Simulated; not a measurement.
System: BN, space group F-43m (No. 216) (one of a set of cubic test structures, which need not be the stable phase).

Method: equation of state of a cubic crystal from periodic Kohn-Sham density functional theory without spin, third-order Birch-Murnaghan fit to the free energies; pressure corrected for the finite basis (development build). Level: HSE06.

structure type zinc blende; atoms in cell 2; space group number 216; lattice centring face-centred primitive; k mesh 4×4×4; occupation method Fermi–Dirac; occupation width 0.05 eV; wave cutoff 870 eV; datasets hand-made PAW; density tolerance 1e-10 eV; bands 8; density cutoff ratio 4; search for lower states default; exchange singularity regularized.

What does the calculation give for the energy above the lowest point and pressure against volume? The volume takes the values 5.5007, 5.6801, 5.8594, 6.0388, 6.2182 Å³/atom.

A third-order Birch–Murnaghan fit gives V0 = 5.82 Å³/atom, B0 = 404 GPa and B′ = 3.6. The energy above the lowest point is 24.3 meV/atom at volume 5.5007 Å³/atom and 30.2 meV/atom at 6.2182 Å³/atom; the lowest computed point is at volume 5.8594 Å³/atom (0.0 meV/atom). The pressure falls from 25.5 GPa at volume 5.5007 Å³/atom to −23.5 GPa at 6.2182 Å³/atom, and changes sign near 5.83 Å³/atom.

```csv
volume (Å³/atom),energy above the lowest point (meV/atom),pressure (GPa)
5.5007,24.3,25.5
5.6801,4.3,10.5
5.8594,0.0,-2.5
6.0388,9.2,-13.7
6.2182,30.2,-23.5
```

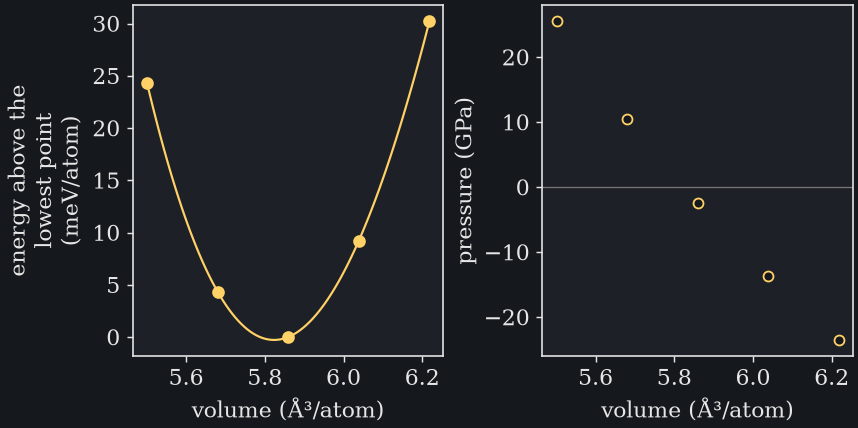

Limits of the calculation: coarse k-mesh, values are not converged in k.
